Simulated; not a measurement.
W₁₆H: molecular dynamics (part 5 of 5)

Continued. System: W₁₆H (defect cell, 17 atoms in the cell). Method: DFT PBE, scalar-relativistic, plane waves, PAW, no spin polarisation; cutoff 420 eV, 2×2×2 k-mesh, Fermi–Dirac smearing of 0.05 eV. It belongs to a series of runs on one base structure; here: dynamics from the start.

Geometry of the input (Å; fractional positions):
```
6.3200  0.0000  0.0000
0.0000  6.3200  0.0000
0.0000  0.0000  6.3200
W  -0.0059  0.0077  0.0003
W  0.5003  0.0010  0.0002
W  -0.0064  0.4917  0.0002
W  -0.0001  0.0007  0.5001
W  0.2500  0.2499  0.2510
W  0.5002  0.4987  0.0002
W  0.5029  0.0005  0.5004
W  0.7468  0.2496  0.2508
W  -0.0003  0.4990  0.5001
W  0.2563  0.7498  0.2586
W  0.2498  0.2499  0.7494
W  0.5031  0.4991  0.5004
W  0.7495  0.7498  0.2513
W  0.7471  0.2496  0.7497
W  0.2557  0.7498  0.7420
W  0.7494  0.7498  0.7490
H  0.1250  0.7495  0.0006
```

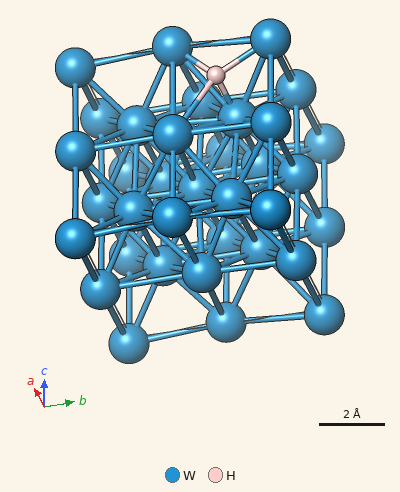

**Figure 1.** The geometry at step 242 of the log (ball-and-stick view of the cell of the calculation, seen at an oblique angle).

Trajectory as extended XYZ, continued
```
17
Lattice="6.3200 0.0000 0.0000 0.0000 6.3200 0.0000 0.0000 0.0000 6.3200" Properties=species:S:1:pos:R:3:forces:R:3 step=197 time_fs=147.8 energy=-166170.92405 temperature=1099.3
W     0.0624   -0.0320   -0.0476   -0.6979   0.1535  -0.9490
W     3.1850   -0.1220   -0.1130   -0.5318   0.5248   0.5982
W    -0.0510    3.0274    0.0688    0.3413  -0.9317  -0.2947
W    -0.0520   -0.0100    2.9472    0.5493  -1.0924   2.8064
W     1.6125    1.4479    1.4738   -1.0684   0.7026  -0.1966
W     3.1275    3.0793   -0.1122    0.4260   0.0666   0.6025
W     3.0304   -0.0826    3.1158    1.9279  -0.6203  -1.1105
W     4.6557    1.4297    1.5972    0.6677   1.3329  -1.3115
W    -0.1068    3.0578    3.2285    0.7902   0.2910  -2.5485
W     1.5199    4.6279    1.4999    1.1092  -0.1675   0.0562
W     1.5919    1.5512    4.5764   -0.7556  -1.1845   1.7849
W     3.0903    2.9877    3.0060    0.7820   1.9929   0.8029
W     4.7773    4.7160    1.4947   -1.9016  -1.3384   0.2708
W     4.7531    1.5155    4.7768   -0.6766  -0.4643  -1.1531
W     1.6072    4.6313    4.5900   -0.4025   0.4398   0.5197
W     4.7027    4.7096    4.5894   -0.2203  -0.3883   0.7447
H     0.0595    4.5751   -0.7455   -0.3386   0.6833  -0.6221
17
Lattice="6.3200 0.0000 0.0000 0.0000 6.3200 0.0000 0.0000 0.0000 6.3200" Properties=species:S:1:pos:R:3:forces:R:3 step=204 time_fs=153.0 energy=-166170.78815 temperature=1037.5
W     0.0514   -0.0443   -0.0699   -0.2828   0.6123  -0.5947
W     3.1806   -0.1276   -0.1165   -0.7133   0.7172   0.6514
W    -0.0730    3.0328    0.0850    1.0163  -1.1117  -0.8879
W    -0.0366   -0.0090    2.9466    0.2045  -1.2635   2.7126
W     1.6068    1.4431    1.4796   -0.9138   0.7922  -0.4166
W     3.1407    3.0938   -0.1105   -0.0773  -0.3309   0.5299
W     3.0343   -0.0818    3.1119    1.6003  -0.7217  -1.0481
W     4.6424    1.4059    1.6004    0.9177   1.5851  -1.3938
W    -0.1056    3.0605    3.2248    0.7423   0.2630  -2.3362
W     1.5196    4.6234    1.5067    1.1316  -0.1298  -0.1908
W     1.5773    1.5503    4.5750   -0.5037  -1.0051   1.9867
W     3.0880    2.9908    3.0125    0.6624   1.8762   0.6774
W     4.7954    4.6926    1.4762   -2.3697  -0.8318   0.9324
W     4.7488    1.5137    4.7677   -0.7453  -0.3924  -1.0705
W     1.5967    4.6355    4.5969   -0.9156   0.2972   0.8157
W     4.6763    4.7136    4.5820   -0.7900  -0.5177  -0.3265
H    -0.2841    4.6171   -0.7026    1.0364   0.1611  -0.0411
17
Lattice="6.3200 0.0000 0.0000 0.0000 6.3200 0.0000 0.0000 0.0000 6.3200" Properties=species:S:1:pos:R:3:forces:R:3 step=210 time_fs=157.5 energy=-166170.63733 temperature=1034.9
W     0.0432   -0.0575   -0.0910   -0.0385   1.2791  -0.0506
W     3.1726   -0.1338   -0.1176   -0.7490   0.8845   0.7022
W    -0.0900    3.0366    0.0982    1.3544  -1.0053  -1.5197
W    -0.0243   -0.0102    2.9519   -0.0468  -1.3689   2.5019
W     1.5999    1.4362    1.4775   -0.8001   0.9309  -0.3943
W     3.1500    3.1079   -0.1029   -0.4077  -0.7352   0.4371
W     3.0393   -0.0796    3.1087    1.3387  -0.8100  -0.9557
W     4.6330    1.3865    1.6026    1.0627   1.7659  -1.4412
W    -0.1056    3.0631    3.2190    0.6977   0.2009  -2.0706
W     1.5203    4.6159    1.5147    1.1363  -0.0152  -0.2952
W     1.5632    1.5505    4.5816   -0.2693  -0.8825   1.9337
W     3.0856    2.9930    3.0214    0.5577   1.6910   0.5424
W     4.8096    4.6721    1.4628   -2.7110  -0.3978   1.3661
W     4.7453    1.5099    4.7607   -0.8227  -0.2805  -0.9598
W     1.5883    4.6385    4.6074   -0.9207   0.1697   0.6567
W     4.6484    4.7132    4.5774   -0.7797  -0.6607  -0.8859
H    -0.3726    4.6949   -0.7065    1.3978  -0.7660   0.4330
17
Lattice="6.3200 0.0000 0.0000 0.0000 6.3200 0.0000 0.0000 0.0000 6.3200" Properties=species:S:1:pos:R:3:forces:R:3 step=216 time_fs=162.0 energy=-166170.68030 temperature=1021.1
W     0.0355   -0.0720   -0.1121   -0.1071   1.7256   0.3668
W     3.1628   -0.1368   -0.1187   -0.6328   0.9436   0.7414
W    -0.1076    3.0412    0.1078    1.7133  -1.9324  -1.4924
W    -0.0149   -0.0162    2.9568   -0.2352  -1.4281   2.3372
W     1.5931    1.4316    1.4748   -0.7684   0.8903  -0.3139
W     3.1524    3.1227   -0.0919   -0.5958  -1.0921   0.2821
W     3.0464   -0.0787    3.1100    1.1169  -0.9141  -0.9481
W     4.6275    1.3702    1.6084    1.0969   1.8174  -1.5662
W    -0.1031    3.0669    3.2128    0.6304   0.1114  -1.8229
W     1.5216    4.6089    1.5212    1.1674   0.1018  -0.2189
W     1.5517    1.5483    4.5878   -0.1198  -0.7596   1.8170
W     3.0866    2.9932    3.0312    0.4573   1.6505   0.4930
W     4.8132    4.6505    1.4527   -2.8900   0.0816   1.6923
W     4.7393    1.5031    4.7513   -0.8218  -0.1290  -0.7988
W     1.5789    4.6410    4.6213   -0.8415   0.0592   0.3623
W     4.6229    4.7118    4.5700    0.6419  -0.7676   0.0447
H    -0.2568    4.6314   -0.6277    0.1884  -0.3586  -0.9758
17
Lattice="6.3200 0.0000 0.0000 0.0000 6.3200 0.0000 0.0000 0.0000 6.3200" Properties=species:S:1:pos:R:3:forces:R:3 step=223 time_fs=167.2 energy=-166170.78468 temperature=1072.7
W     0.0276   -0.0768   -0.1390   -0.4835   0.6828   0.6548
W     3.1512   -0.1369   -0.1179   -0.4409   0.9718   0.7848
W    -0.1239    3.0403    0.1205    1.7491  -2.3680  -1.4668
W    -0.0052   -0.0262    2.9671   -0.4088  -1.3884   2.0072
W     1.5830    1.4326    1.4722   -0.7189   0.6974  -0.1799
W     3.1505    3.1377   -0.0758   -0.6870  -1.5151   0.0480
W     3.0555   -0.0766    3.1144    0.8426  -0.9042  -1.0826
W     4.6229    1.3557    1.6156    1.1161   1.8113  -1.6998
W    -0.0925    3.0679    3.2042    0.4324  -0.0369  -1.6451
W     1.5247    4.6008    1.5286    1.0293   0.3487  -0.1723
W     1.5439    1.5417    4.5977    0.0042  -0.5746   1.6513
W     3.0873    2.9965    3.0451    0.3739   1.4432   0.3879
W     4.8078    4.6236    1.4507   -2.8046   0.6820   1.7186
W     4.7348    1.4947    4.7342   -0.8318   0.0719  -0.4791
W     1.5722    4.6429    4.6372   -0.4245  -0.0351  -0.0912
W     4.5941    4.7083    4.5590    1.2948  -0.8646   0.5823
H    -0.0742    4.4983   -0.7674   -0.0424   0.9778  -1.0182
17
Lattice="6.3200 0.0000 0.0000 0.0000 6.3200 0.0000 0.0000 0.0000 6.3200" Properties=species:S:1:pos:R:3:forces:R:3 step=229 time_fs=171.8 energy=-166170.69293 temperature=913.2
W     0.0197   -0.0780   -0.1617   -0.5907   0.1637   1.0054
W     3.1440   -0.1344   -0.1153   -0.4206   0.9428   0.8426
W    -0.1354    3.0346    0.1327    1.8648  -1.1980  -2.4921
W     0.0034   -0.0357    2.9808   -0.6134  -1.2447   1.5259
W     1.5670    1.4363    1.4715   -0.5753   0.4967  -0.1099
W     3.1424    3.1414   -0.0600   -0.6759  -1.7681  -0.1823
W     3.0609   -0.0796    3.1162    0.6488  -0.7602  -1.2177
W     4.6203    1.3499    1.6186    1.1349   1.7515  -1.7367
W    -0.0854    3.0673    3.1928    0.2292  -0.1813  -1.3812
W     1.5279    4.5931    1.5341    0.7983   0.6203  -0.2860
W     1.5373    1.5364    4.6042    0.1050  -0.4320   1.5401
W     3.0854    2.9983    3.0524    0.3207   1.1464   0.3491
W     4.7977    4.6019    1.4497   -2.5391   1.1574   1.5943
W     4.7298    1.4899    4.7212   -0.8094   0.2166  -0.2605
W     1.5657    4.6420    4.6487    1.5738   0.0937  -1.0092
W     4.5680    4.7029    4.5493    1.6345  -0.8901   0.8536
H     0.0440    4.5157   -1.0402   -2.0857  -0.1147   0.9646
17
Lattice="6.3200 0.0000 0.0000 0.0000 6.3200 0.0000 0.0000 0.0000 6.3200" Properties=species:S:1:pos:R:3:forces:R:3 step=235 time_fs=176.2 energy=-166170.72675 temperature=847.6
W     0.0121   -0.0774   -0.1820   -0.6289  -0.0872   1.3540
W     3.1399   -0.1317   -0.1176   -0.4696   0.9367   0.9623
W    -0.1410    3.0304    0.1428    1.8661  -1.0084  -2.9490
W     0.0099   -0.0474    2.9992   -0.8065  -1.0402   0.9445
W     1.5498    1.4409    1.4714   -0.3010   0.2804   0.0748
W     3.1329    3.1435   -0.0474   -0.6462  -1.9420  -0.4316
W     3.0665   -0.0865    3.1173    0.2749  -0.5266  -1.3807
W     4.6183    1.3506    1.6182    1.1971   1.5112  -1.6695
W    -0.0802    3.0664    3.1778    0.1746  -0.2638  -0.9982
W     1.5289    4.5915    1.5401    0.6113   0.7381  -0.3838
W     1.5311    1.5318    4.6075    0.1867  -0.2843   1.4996
W     3.0875    3.0006    3.0630    0.0705   0.9277   0.1885
W     4.7880    4.5819    1.4493   -2.4051   1.6871   1.6931
W     4.7233    1.4856    4.7102   -0.7729   0.3224  -0.1395
W     1.5611    4.6405    4.6589    0.2392  -0.1227  -0.3657
W     4.5466    4.7003    4.5404    0.7823  -0.8606   0.5974
H    -0.1614    4.5169   -1.1693    0.6274  -0.2679   1.0037
17
Lattice="6.3200 0.0000 0.0000 0.0000 6.3200 0.0000 0.0000 0.0000 6.3200" Properties=species:S:1:pos:R:3:forces:R:3 step=242 time_fs=181.5 energy=-166170.71505 temperature=811.1
W     0.0045   -0.0771   -0.2059   -0.6361  -0.2442   1.8180
W     3.1408   -0.1315   -0.1158   -0.5370   0.9660   1.0064
W    -0.1454    3.0269    0.1534    1.8631  -1.1982  -3.1956
W     0.0140   -0.0622    3.0200   -0.9575  -0.8925   0.4549
W     1.5359    1.4482    1.4768   -0.0557  -0.0099   0.1845
W     3.1205    3.1492   -0.0381   -0.6086  -2.2112  -0.5835
W     3.0764   -0.0971    3.1179   -0.0256  -0.2196  -1.4904
W     4.6196    1.3537    1.6164    1.1411   1.2001  -1.5971
W    -0.0747    3.0655    3.1620    0.1245  -0.3010  -0.5948
W     1.5286    4.5945    1.5482    0.5241   0.8146  -0.3933
W     1.5231    1.5291    4.6120    0.3522  -0.2307   1.3991
W     3.0917    3.0080    3.0758   -0.1133   0.6260  -0.0025
W     4.7756    4.5561    1.4499   -2.2530   2.3012   1.8087
W     4.7170    1.4767    4.6974   -0.7496   0.4786   0.0258
W     1.5628    4.6377    4.6713   -0.1096  -0.0995  -0.4383
W     4.5300    4.6948    4.5309    1.3899  -0.9187   0.9441
H    -0.1814    4.4232   -1.1234    0.6512  -0.0613   0.6539
17
Lattice="6.3200 0.0000 0.0000 0.0000 6.3200 0.0000 0.0000 0.0000 6.3200" Properties=species:S:1:pos:R:3:forces:R:3 step=248 time_fs=186.0 energy=-166170.65485 temperature=785.2
W    -0.0031   -0.0765   -0.2220   -0.6456  -0.2638   2.2082
W     3.1395   -0.1328   -0.1082   -0.4878   0.9542   0.9043
W    -0.1434    3.0252    0.1554    1.7019  -1.6777  -3.0378
W     0.0163   -0.0785    3.0367   -1.0558  -0.6650   0.1194
W     1.5254    1.4541    1.4810    0.0846  -0.2113   0.3179
W     3.1069    3.1499   -0.0270   -0.4586  -2.3259  -0.7182
W     3.0817   -0.1081    3.1117   -0.1085   0.0326  -1.3930
W     4.6226    1.3521    1.6124    0.9914   1.0370  -1.4842
W    -0.0723    3.0684    3.1519    0.1136  -0.4417  -0.3104
W     1.5242    4.5999    1.5524    0.5286   0.8077  -0.2765
W     1.5191    1.5299    4.6219    0.4274  -0.2525   1.1779
W     3.0935    3.0128    3.0882   -0.1583   0.3853  -0.1886
W     4.7643    4.5347    1.4485   -2.1069   2.6581   1.8189
W     4.7125    1.4676    4.6904   -0.7368   0.6460   0.0991
W     1.5659    4.6401    4.6840    0.3499  -0.0595  -0.9198
W     4.5203    4.6894    4.5161    2.5358  -1.1450   1.6808
H    -0.0304    4.3836   -0.9874   -0.9748   0.5216   0.0020
17
Lattice="6.3200 0.0000 0.0000 0.0000 6.3200 0.0000 0.0000 0.0000 6.3200" Properties=species:S:1:pos:R:3:forces:R:3 step=255 time_fs=191.2 energy=-166170.64328 temperature=814.0
W    -0.0131   -0.0718   -0.2359   -0.6486  -0.2990   2.5742
W     3.1339   -0.1350   -0.0998   -0.4043   0.9547   0.7857
W    -0.1367    3.0210    0.1488    1.4330  -1.9322  -2.8496
W     0.0227   -0.0972    3.0513   -1.2281  -0.3271  -0.1955
W     1.5114    1.4564    1.4888    0.3082  -0.2760   0.4505
W     3.0932    3.1459   -0.0163   -0.3003  -2.3691  -0.8487
W     3.0883   -0.1189    3.1030   -0.3387   0.3097  -1.2475
W     4.6283    1.3513    1.6060    0.8422   0.8908  -1.3161
W    -0.0669    3.0791    3.1419    0.0798  -0.7290  -0.0177
W     1.5154    4.6100    1.5535    0.5752   0.6493  -0.1953
W     1.5167    1.5338    4.6368    0.4845  -0.2571   0.8984
W     3.0905    3.0190    3.1010   -0.2437   0.0913  -0.4175
W     4.7473    4.5134    1.4485   -1.8222   2.9506   1.7774
W     4.7078    1.4549    4.6837   -0.7212   0.8416   0.0818
W     1.5691    4.6480    4.6994   -0.3930  -0.3449  -0.8685
W     4.5099    4.6771    4.4999    2.7109  -1.1112   2.0228
H    -0.0866    4.4178   -0.8766   -0.3339   0.9576  -0.6343
17
Lattice="6.3200 0.0000 0.0000 0.0000 6.3200 0.0000 0.0000 0.0000 6.3200" Properties=species:S:1:pos:R:3:forces:R:3 step=261 time_fs=195.8 energy=-166170.72197 temperature=716.5
W    -0.0230   -0.0688   -0.2447   -0.5785   0.0053   2.9326
W     3.1289   -0.1339   -0.0919   -0.3709   0.8670   0.7225
W    -0.1268    3.0151    0.1371    1.1413  -1.0719  -3.1878
W     0.0269   -0.1127    3.0583   -1.3279  -0.0038  -0.3807
W     1.5016    1.4577    1.4978    0.3694  -0.2383   0.4523
W     3.0801    3.1376   -0.0137   -0.0928  -2.2711  -0.8073
W     3.0964   -0.1211    3.0950   -0.5576   0.3264  -1.0501
W     4.6307    1.3531    1.5983    0.8605   0.8643  -1.2177
W    -0.0581    3.0878    3.1332   -0.0731  -0.9816   0.2369
W     1.5086    4.6179    1.5554    0.6378   0.5046  -0.2707
W     1.5138    1.5360    4.6528    0.5010  -0.2698   0.5993
W     3.0837    3.0200    3.1088   -0.2227  -0.0679  -0.5547
W     4.7365    4.4988    1.4493   -1.5904   3.0063   1.6118
W     4.7022    1.4454    4.6812   -0.6399   1.0161  -0.0211
W     1.5723    4.6545    4.7107   -0.5847  -0.4634  -0.9237
W     4.5008    4.6645    4.4909    2.6458  -0.9843   2.0722
H    -0.1435    4.5612   -0.8918   -0.1173  -0.2377  -0.2137
17
Lattice="6.3200 0.0000 0.0000 0.0000 6.3200 0.0000 0.0000 0.0000 6.3200" Properties=species:S:1:pos:R:3:forces:R:3 step=267 time_fs=200.2 energy=-166170.67386 temperature=757.2
W    -0.0351   -0.0643   -0.2474   -0.4729   0.4399   3.3402
W     3.1226   -0.1298   -0.0851   -0.3178   0.7451   0.6932
W    -0.1143    3.0105    0.1190    0.7354  -0.4690  -3.1214
W     0.0298   -0.1321    3.0614   -1.3735   0.4070  -0.4700
W     1.4952    1.4606    1.5066    0.3815  -0.2258   0.4467
W     3.0676    3.1306   -0.0115    0.1790  -2.1453  -0.7511
W     3.1037   -0.1223    3.0858   -0.7302   0.2982  -0.8383
W     4.6330    1.3532    1.5876    0.8883   0.9044  -1.0834
W    -0.0479    3.0945    3.1256   -0.2580  -1.2305   0.4374
W     1.5018    4.6243    1.5549    0.7211   0.3980  -0.3484
W     1.5125    1.5349    4.6729    0.4810  -0.2248   0.1936
W     3.0762    3.0188    3.1129   -0.1720  -0.1738  -0.6238
W     4.7298    4.4904    1.4528   -1.3961   2.8962   1.3326
W     4.6952    1.4377    4.6761   -0.5258   1.1543  -0.1002
W     1.5770    4.6654    4.7228   -0.7164  -0.6514  -1.0219
W     4.4931    4.6519    4.4871    2.4195  -0.8515   2.0194
H    -0.1937    4.6958   -0.9578    0.1570  -1.2710  -0.1046
17
Lattice="6.3200 0.0000 0.0000 0.0000 6.3200 0.0000 0.0000 0.0000 6.3200" Properties=species:S:1:pos:R:3:forces:R:3 step=274 time_fs=205.5 energy=-166170.81906 temperature=757.3
W    -0.0491   -0.0598   -0.2468   -0.5442  -0.5919   3.0063
W     3.1140   -0.1264   -0.0803   -0.1722   0.6681   0.6280
W    -0.1002    3.0074    0.0920    0.2377  -0.5899  -2.4253
W     0.0322   -0.1537    3.0660   -1.5094   0.8879  -0.4407
W     1.4917    1.4658    1.5157    0.3845  -0.4169   0.4691
W     3.0525    3.1253   -0.0063    0.4754  -2.0085  -0.7090
W     3.1081   -0.1259    3.0740   -0.8127   0.3798  -0.5659
W     4.6360    1.3516    1.5767    0.8683   0.8692  -0.9201
W    -0.0369    3.0989    3.1184   -0.4211  -1.4571   0.4488
W     1.4879    4.6323    1.5534    0.9777   0.2819  -0.3668
W     1.5114    1.5339    4.6986    0.5205  -0.2550  -0.3372
W     3.0714    3.0209    3.1164   -0.1465  -0.2618  -0.6897
W     4.7252    4.4869    1.4580   -1.2950   2.7445   0.9911
W     4.6886    1.4307    4.6674   -0.4717   1.1295  -0.0958
W     1.5760    4.6786    4.7362   -0.5725  -0.7755  -1.2636
W     4.4908    4.6346    4.4849    2.2722  -0.5852   2.1438
H    -0.1944    4.5376   -0.9692    0.2088  -0.0193   0.1269
17
Lattice="6.3200 0.0000 0.0000 0.0000 6.3200 0.0000 0.0000 0.0000 6.3200" Properties=species:S:1:pos:R:3:forces:R:3 step=280 time_fs=210.0 energy=-166170.73623 temperature=833.3
W    -0.0592   -0.0573   -0.2409   -0.6120  -1.0457   2.8886
W     3.1064   -0.1154   -0.0781   -0.0371   0.4315   0.5379
W    -0.0896    2.9999    0.0691   -0.1705  -1.2593  -1.1964
W     0.0279   -0.1656    3.0726   -1.5269   1.1855  -0.4225
W     1.4916    1.4748    1.5202    0.3852  -0.6527   0.6209
W     3.0412    3.1176    0.0016    0.7075  -1.7266  -0.7544
W     3.1092   -0.1293    3.0624   -0.8048   0.5284  -0.3126
W     4.6420    1.3552    1.5671    0.7187   0.7793  -0.7051
W    -0.0277    3.0995    3.1171   -0.5926  -1.5592   0.3242
W     1.4723    4.6410    1.5502    1.2091   0.1993  -0.3590
W     1.5056    1.5326    4.7196    0.6599  -0.3270  -0.8081
W     3.0683    3.0291    3.1183   -0.1457  -0.4474  -0.6959
W     4.7193    4.4868    1.4624   -1.1751   2.5892   0.6332
W     4.6789    1.4269    4.6640   -0.4203   1.0746  -0.1383
W     1.5725    4.6881    4.7454   -0.3331  -0.7833  -1.4226
W     4.4920    4.6204    4.4810    2.3949  -0.3496   2.5412
H    -0.1312    4.3487   -0.9604   -0.2572   1.3631  -0.7312
```

Results in brief

- outcome: finished
- mean temperature over the second half: 887 K
- trajectory: 280 steps, 210 fs
- ensemble: nvt_langevin
- temperature in the input: 1200.0 K
- time step: 0.75 fs
- electrons treated: 225
- potential energy (free energy of the electrons) (last step): −166170.7362 eV
- Fermi energy (last step): 22.768 eV
- largest force (length of the vector) (last step): 3.509 eV/Å
- wall time: 11 min (CPU time 21 min)
- peak memory: 0.95 GiB

Remarks

Spin–orbit coupling is left out, which matters for W. The k-point mesh is coarse for a cell of this size, so the results may not be converged. So short a trajectory is not equilibrated. The logged temperature at the start can lie below the typed one, since it is counted over all degrees of freedom.

Hardware used: 2 threads of AMD EPYC 9R45 (Zen 5). The host was shared, and the program was a development build.
